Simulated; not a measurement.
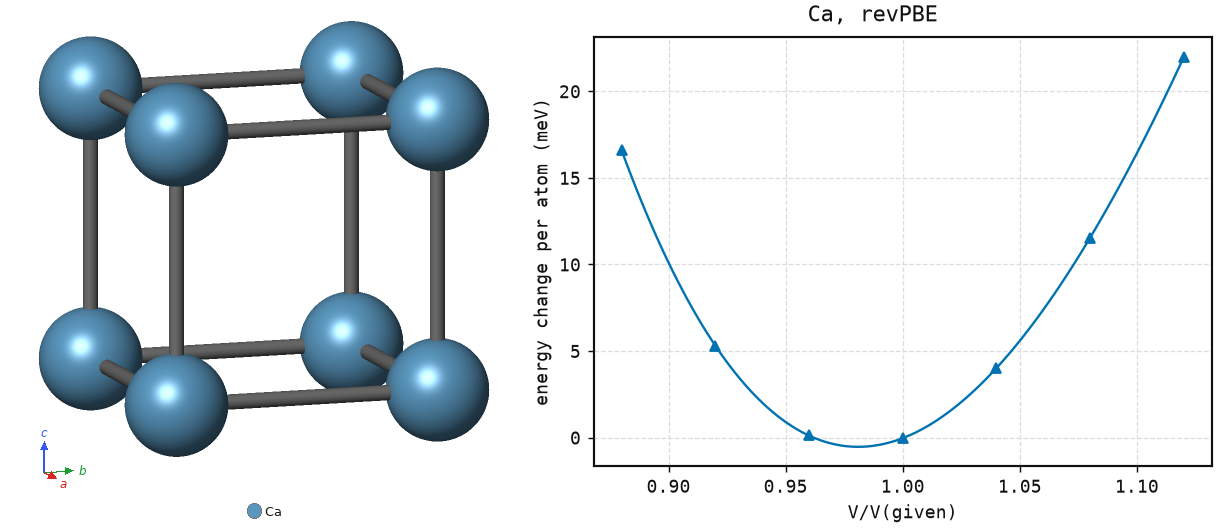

The plot gives the computed energy change per atom against V/V(given) for Ca, space group Pm-3m (No. 221). The conventional cell is drawn beside the plot.

Structure:
```xyz
1
Lattice="3.5910 0.0000 0.0000 0.0000 3.5910 0.0000 0.0000 0.0000 3.5910" Properties=species:S:1:pos:R:3 pbc="T T T"
Ca    0.0000    0.0000    0.0000
```

Method: plane-wave DFT, scalar-relativistic PAW made under PBE with cores redone for the functional, no dispersion; the given relaxed cell is scaled uniformly, energy at zero smearing counts from the unscaled cell, pressure at the given Fermi-Dirac smearing is positive in compression. Level: revPBE, no spin polarisation.

```tsv
setting	value
wave cutoff	420 eV
smearing width	0.1 eV
k mesh	10×10×10
```

V(given) is 46.31 Å³/atom.

This calculation gives: equilibrium volume 45.42 Å³/atom and bulk modulus 9.7 GPa.

Now the level changes from revPBE to LDA, each curve being scaled from that level's own relaxed cell. The second calculation uses k mesh 11×11×11. What happens?

The equilibrium volume falls from 45.42 to 38.01 Å³/atom (−16 %) and the bulk modulus rises from 9.7 to 12.3 GPa (+27 %). As usual, the local density approximation binds more tightly than this gradient-corrected functional.

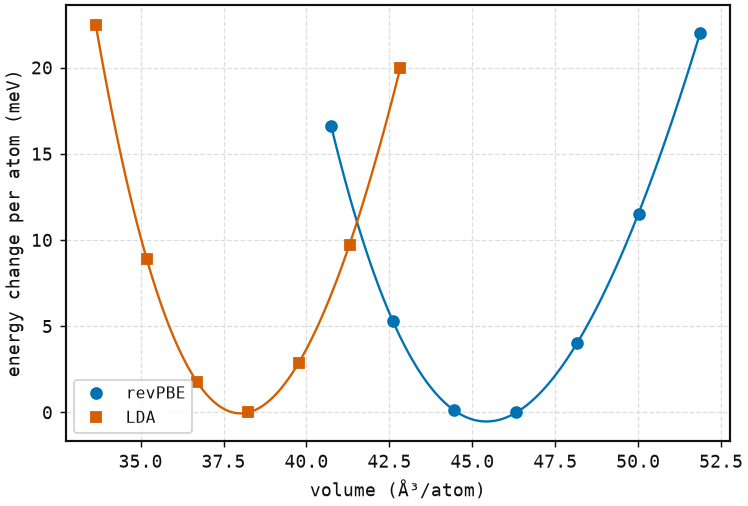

The two results together.

V0 and the bulk modulus come from third-order Birch–Murnaghan fits.

Run times: 14 timed runs behind this took 0.56 to 1.2 s of wall time each (median 0.78 s), on 2 threads of Arm Neoverse V2 or Intel Xeon Platinum 8259CL (Skylake/Cascade Lake). Launch command of the longest: `dft run input.yaml --threads 2 --pin off --max-ram 5120MiB --backend cpu --events-out ev --progress --plain --runs-dir out`. The hosts were shared, so the times are rough. The program was a development build.
